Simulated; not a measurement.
System: Pb (space group Im-3m).

How it was computed, with an electronic-structure code: plane-wave DFT, scalar-relativistic PAW made under PBE with cores redone for the functional, no dispersion; the given relaxed cell is scaled uniformly, energy at zero smearing counts from the unscaled cell, pressure at the given Fermi-Dirac smearing is positive in compression. All runs: no spin polarisation.

- wave cutoff: 420 eV
- smearing width: 0.1 eV

Settings that differ: RPBE: k mesh 12×12×12; LDA: k mesh 13×13×13; V(given) differs: RPBE 33.20 Å³/atom, LDA 28.95 Å³/atom.

What does the calculation give for the pressure against V/V(given), with one curve for each functional? The cases: RPBE; LDA.

The fitted equilibrium volumes, smallest first, are LDA 28.90, RPBE 33.40 Å³/atom. The fitted bulk moduli, smallest first, are RPBE 33.2, LDA 51.9 GPa. For RPBE, the pressure falls from 6.03 GPa at V/V(given) 0.88 to −2.84 GPa at 1.12, and changes sign near 1.01. For LDA, the pressure falls from 8.98 GPa at V/V(given) 0.88 to −4.48 GPa at 1.12, and changes sign near 1.00.

RPBE:
```json
{"V/V(given)": "0.88", "pressure (GPa)": "6.03"}
{"V/V(given)": "0.92", "pressure (GPa)": "3.62"}
{"V/V(given)": "0.96", "pressure (GPa)": "1.71"}
{"V/V(given)": "1.00", "pressure (GPa)": "0.18"}
{"V/V(given)": "1.04", "pressure (GPa)": "-1.05"}
{"V/V(given)": "1.08", "pressure (GPa)": "-2.04"}
{"V/V(given)": "1.12", "pressure (GPa)": "-2.84"}
```

LDA:
```json
{"V/V(given)": "0.88", "pressure (GPa)": "8.98"}
{"V/V(given)": "0.92", "pressure (GPa)": "5.23"}
{"V/V(given)": "0.96", "pressure (GPa)": "2.28"}
{"V/V(given)": "1.00", "pressure (GPa)": "-0.05"}
{"V/V(given)": "1.04", "pressure (GPa)": "-1.88"}
{"V/V(given)": "1.08", "pressure (GPa)": "-3.33"}
{"V/V(given)": "1.12", "pressure (GPa)": "-4.48"}
```

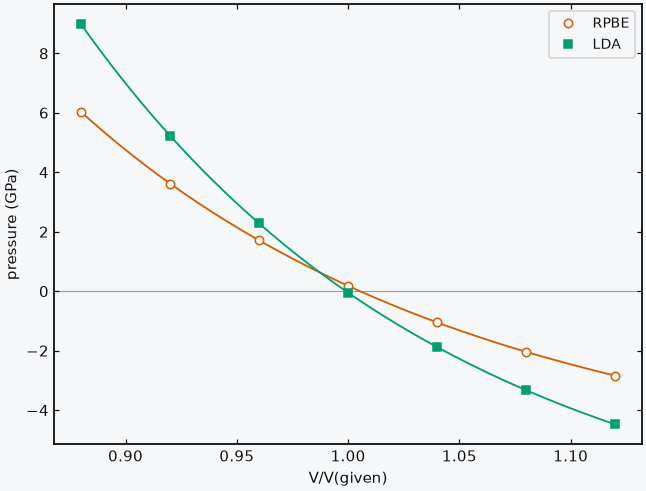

Timing: 14 timed runs behind this needed 0.64 to 1.2 s of wall time each (median 0.83 s), on 2 threads (processor not recorded). The program was a development build.
